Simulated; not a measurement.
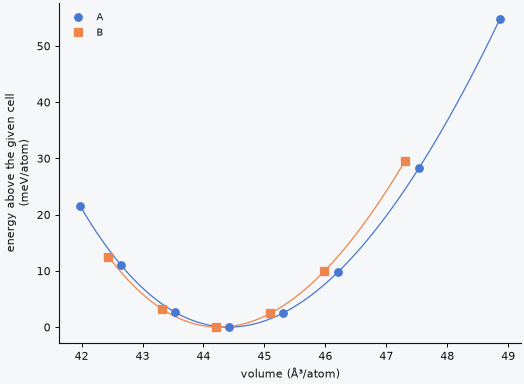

The figure compares two calculations of the energy against volume, each curve from its own zero. The first is for ThSb, space group F-43m (No. 216) (cell built by us, not taken from a database).

The cell holds 2 atoms.

How it was computed, with an electronic-structure code: plane-wave density functional theory, PAW datasets, Gaussian smearing 0.05 eV: equation of state, the given cell scaled in volume with shape and atoms relaxed at each volume (as far as symmetry leaves them free); third-order Birch-Murnaghan fit. Level: r2SCAN, no spin polarisation.

| setting | value |
| --- | --- |
| PAW set | soft_2 |
| wave cutoff | 500 eV |
| k mesh | 8×8×8 |
| symmetry use | detected |

In the second, the level changes from r2SCAN to PBE, each curve being scaled from that level's own relaxed cell. The second calculation uses wave cutoff 420.0 eV.

> Which of A and B is the second calculation, and what did the change do?

A. The equilibrium volume rises from 44.25 to 44.42 Å³/atom (+0.4 %) and the bulk modulus falls from 50.4 to 46.6 GPa (−7.5 %).

V0 and the bulk modulus come from third-order Birch–Murnaghan fits.

Wall times with 2 atoms in the input, where recorded: PBE single point (8 runs), 2.9 to 23 s each on 2 threads of Arm Neoverse V1; r2SCAN single point (5 runs), 5 to 28 s each on 2 threads of Arm Neoverse V2. Each time covers all that its run computed. The hosts were shared with other jobs. The program was a development build.
